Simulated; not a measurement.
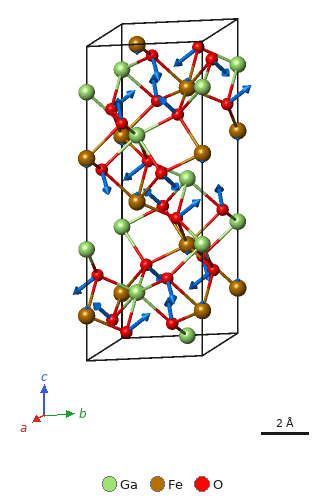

One vibrational mode of solid GaFeO3 (a generated structure) at the zone centre. The blue arrows are the displacements of the atoms (eigenvector over the root of the mass), of arbitrary overall length and sign. The picture is a ball-and-stick view of the conventional cell (3 times the calculation's cell), seen slightly off an axis. Lengths and directions refer to the drawn axes.

All numbers below come from DFT PBE, scalar-relativistic, plane waves, PAW.

Input
```yaml
crystal:
  lattice:
    - [2.534227745, 1.4631370708, 4.5632187168]
    - [-2.534227745, 1.4631370708, 4.5632187168]
    - [0.0, -2.9262741415, 4.5632187168]
  atoms:
    - { symbol: Ga, position: [0.1453104656, 0.1453104656, 0.1453104656] }
    - { symbol: Ga, position: [0.6453100071, 0.6453100071, 0.6453100071] }
    - { symbol: Fe, position: [0.3564981359, 0.3564981359, 0.3564981359], spin: -3.85 }
    - { symbol: Fe, position: [0.856499023, 0.856499023, 0.856499023], spin: 3.85 }
    - { symbol: O, position: [0.5525190133, 0.9446170457, 0.25114776] }
    - { symbol: O, position: [0.4446203506, 0.0525157513, 0.7511437279] }
    - { symbol: O, position: [0.9446170457, 0.25114776, 0.5525190133] }
    - { symbol: O, position: [0.25114776, 0.5525190133, 0.9446170457] }
    - { symbol: O, position: [0.0525157513, 0.7511437279, 0.4446203506] }
    - { symbol: O, position: [0.7511437279, 0.4446203506, 0.0525157513] }
basis:
  ecutwfc: 420
kpoints:
  mp_grid: { grid: [6, 6, 6] }
hamiltonian:
  xc: pbe
scf:
  occupations: { method: gaussian, width: 0.02 }
output:
  eigenvalues: true
  populations: true
magnetization:
  spin_polarized: true
phonons:
  method: dfpt
  dielectric: true
  rigid_motions: translations
  eigenvectors: true
```

Launched with:
```bash
dft run input.yaml --threads 4 --pin off --max-ram 8192MiB --backend cpu --events-out ev --progress --plain --runs-dir out
```

Frequencies are those without the non-analytic (LO–TO) term.

**What mode is this, and where does it lie in the spectrum?**

This is the A₂ mode at 12.5 THz, optical level 12 of 18, counted from below, silent by symmetry (neither infrared- nor Raman-active). The Ga atoms hardly move; atoms of one kind move against one another, with no net shift of any sublattice; the kinetic energy is shared as O 98 %, Fe 2 %.

Cost: the PBE phonon run behind this took 13 min on 4 threads of Intel Xeon at 2.6 GHz (Ice Lake), with a peak memory of 4.5 GiB. The host was shared, so the time is rough. The program was a development build.
